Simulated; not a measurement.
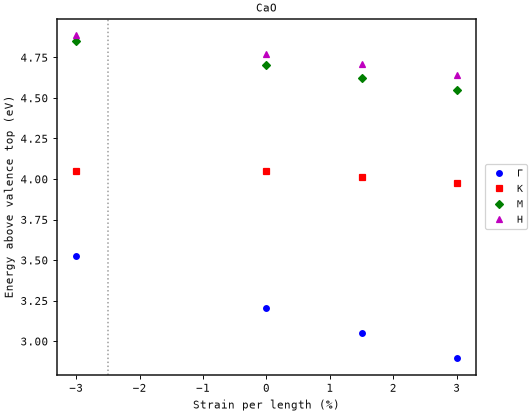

Lowest conduction level at each named k point, counted from the valence-band top at Γ. The names follow the standardised cell of this lattice; in reduced coordinates of the cell that was run, K is (0.333, 0.333, 0), M is (0.5, 0, 0) and H is (0.333, 0.333, 0.5). One run is left out (dotted line).

System: CaO (wurtzite type before relaxing), space group P6_3/mmc, 4 atoms in the cell, relaxed with r2SCAN; unstrained, a = 3.981 Å, c = 4.770 Å (hexagonal axes). All lengths are scaled by the strain listed, and the atoms are relaxed again with r2SCAN. Points keep the names and reduced coordinates of the unstrained primitive cell. PBE, built-in PAW set, no spin polarisation, no spin-orbit coupling, 12×12×6 k mesh, 420 eV cutoff, Fermi-Dirac smearing of 0.02 eV.

| strain | Γ (eV) | K (eV) | M (eV) | H (eV) |
| --- | --- | --- | --- | --- |
| −3 % | 3.53 | 4.05 | 4.85 | 4.89 |
| 0 % | 3.21 | 4.05 | 4.70 | 4.77 |
| +1.5 % | 3.05 | 4.01 | 4.63 | 4.71 |
| +3 % | 2.89 | 3.97 | 4.55 | 4.64 |

Question: Estimate the values at −2.5 %.

Answer: Fits through the other points give 3.47 eV at Γ (a straight line), 4.06 eV at K (a parabola), 4.83 eV at M (a straight line) and 4.87 eV at H (a straight line). The run itself gives 3.47, 4.05, 4.83 and 4.87 eV, within 0.01 eV of the estimates.

Question: Which of these conduction levels is lowest, and does that change?

Answer: The lowest is the one at Γ, over the whole range, so among these points the gap stays direct.

LDA, GGA and most meta-GGA functionals understate gaps. The usual form of CaO is rocksalt.

Timing: 5 timed runs behind this (PBE single point; inputs of 4 atoms) needed 0.93 to 7.7 s of wall time each (median 2.9 s), on 2 to 4 threads of Arm Neoverse N1 or Intel Xeon 6975P-C (Granite Rapids), where recorded. Launch command of the longest: `dft run input.yaml --threads 2 --pin off --max-ram 2211MiB --backend cpu --events-out ev --progress --plain --runs-dir out`. Some hosts were shared, and the program was a development build.
